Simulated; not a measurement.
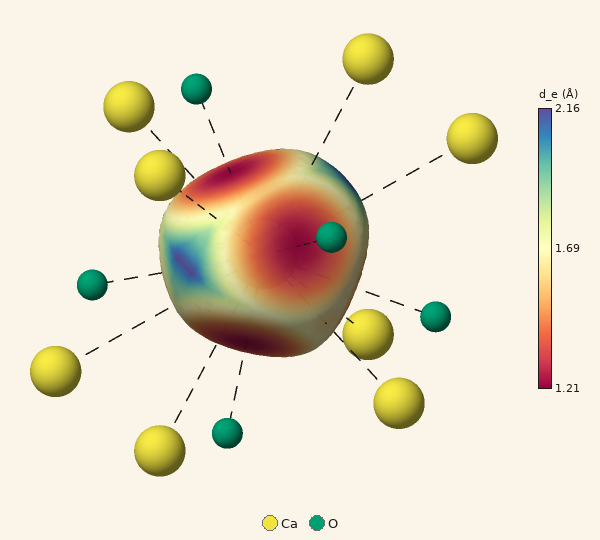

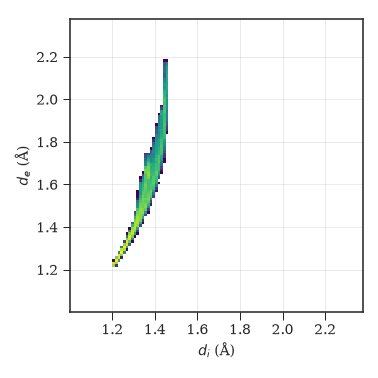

Hirshfeld surface computed for one Ca atom in CaO in space group P-6m2, coloured by d_e. Dashed lines lead to the closest neighbours outside. The second picture is its fingerprint plot, coloured by area on a logarithmic scale (dark little, yellow much).

The surface is where the fragment's share of the procrystal density (the sum of the densities of spherically averaged neutral Hartree-Fock atoms) equals one half. d_i and d_e are the distances from the surface to the nearest nucleus inside and outside.

Source of the atomic positions: the geometry relaxed with the program, DFT PBE, scalar-relativistic, plane waves, PAW; the starting structure was generated, so it need not be a known form of this composition.

```xyz
2
Lattice="3.3005 0.0000 0.0000 -1.6502 2.8583 0.0000 0.0000 0.0000 2.9987" Properties=species:S:1:pos:R:3 pbc="T T T"
Ca    0.0000    0.0000    0.0000
O     0.0000    1.9055    1.4994
```

What is the shortest distance from the fragment to an atom outside it?

Ca–O, 2.42 Å.

How is the surface shared among contacts (nearest atom inside ··· nearest atom outside)?

Ca···O 95 %, Ca···Ca 5.5 %. The surface faces 6 neighbours with more than 2 % of its area each: 6 O.

Give the size and shape of the surface.

It encloses about 10.1 Å³, has an area of about 23 Å² and a globularity of 0.98 (1 for a sphere).

Where does the fingerprint reach closest to the origin?

The smallest d_i + d_e is about 2.4 Å, which belongs to the shortest contact, Ca···O at 2.42 Å; d_e runs from 1.21 to 2.16 Å.

Timing: the PBE cell relaxation behind this (2 atoms in its input) took 18 s of wall time on one thread of AMD EPYC (Zen 3), with a peak memory of 0.35 GiB. Command: `dft run input.yaml --threads 1 --pin off --max-ram 2560MiB --backend cpu --events-out ev --progress --plain --runs-dir out`. The host was shared, so the time is rough. The program was a development build.
